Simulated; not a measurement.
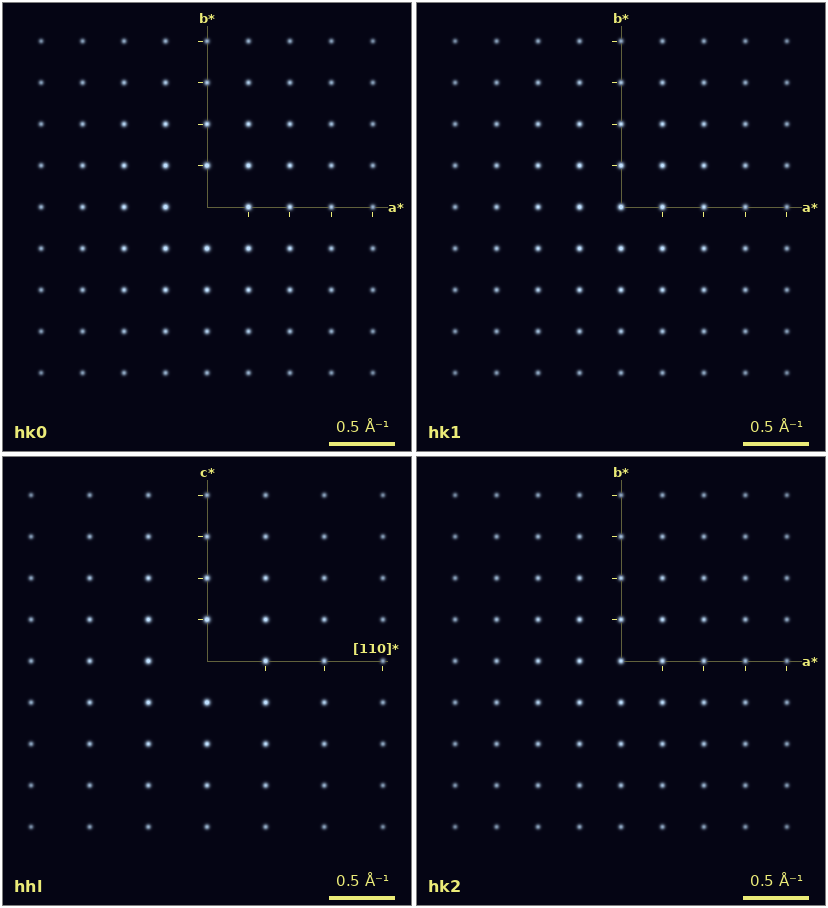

Four undistorted layers of reciprocal space, calculated for a single crystal (X-rays, kinematic |F|², B = 0.5 Å²). Tick marks count the reciprocal lattice steps of the conventional cell along each axis.

### What cell do the layers give?

a* = 0.324, b* = 0.324, c* = 0.324 Å⁻¹; the cell is cubic with a = 3.09 Å.

### Which reflection conditions do the layers show?

Reflections are present only under these conditions. hkl: no condition; hk0: no condition; hhl: no condition; h00: no condition. The lattice is primitive (P).

### Which space groups fit?

The intensities have Laue symmetry m-3m (the hk0 layer shows 4mm, hk1 shows 4mm). With these conditions the candidates are P432 (No. 207), P-43m (No. 215), Pm-3m (No. 221). Diffraction geometry alone does not choose among them; the structure has Pm-3m. The compound is In. Structure: coordinates from a relaxation with DFT PBE, scalar-relativistic, plane waves, PAW; the starting structure was generated, so it need not be a known form of this composition.

Timing: the PBE cell relaxation behind this took 37 s of wall time on one thread (processor not recorded). The program was a development build.
